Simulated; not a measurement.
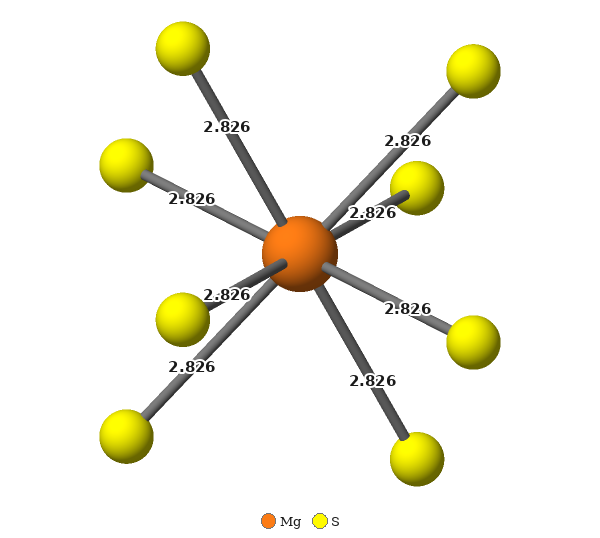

The surroundings of site Mg1 (at 0.000, 0.000, 0.000) in MgS (Pm-3m), with bond lengths in Å.

Origin of the cell: the input geometry of an electronic-structure calculation (not necessarily at equilibrium); the starting structure was generated, so it need not be a known form of this composition.

```
CELL_PARAMETERS angstrom
3.26282 0.00000 0.00000
0.00000 3.26282 0.00000
0.00000 0.00000 3.26282
ATOMIC_POSITIONS crystal
Mg 0.00000 0.00000 0.00000
S 0.50000 0.50000 0.50000
```

Bond valence s = exp((R0 − d)/b), R0 fitted to published crystal structures with b = 0.37 Å; R0 in Å: Mg2+–S 2.186.

Q: Calculate the bond-valence sum of Mg1 from the bonds drawn.

A: 8 × 0.177 = 1.42 v.u., against a formal valence of 2: underbonded (bonds long for this ion) by 0.58.

Q: And over the whole structure?

A:
| site | x, y, z | formal valence | bond-valence sum | difference |
| --- | --- | --- | --- | --- |
| Mg1 | 0.000, 0.000, 0.000 | +2 | 1.42 | -0.58 |
| S1 | 0.500, 0.500, 0.500 | −2 | 1.42 | -0.58 |

These sums include all anions within 5 Å. The global instability index (root mean square of the differences over all atoms) is 0.58 v.u.: above 0.2, which by the usual rule of thumb marks a strained structure, or a parameter that doesn't suit the bond. The cell was not relaxed for this table, and a volume that is off by a few per cent shifts all sums together.

Timing: the HSE06 single point behind this (2 atoms in its input) took 8.4 s of wall time on 4 threads of Arm Neoverse V1. Command: `dft run input.yaml --threads 4 --pin off --max-ram 3686MiB --backend cpu --events-out ev --progress --plain --runs-dir out`. The host was shared, and the program was a development build.
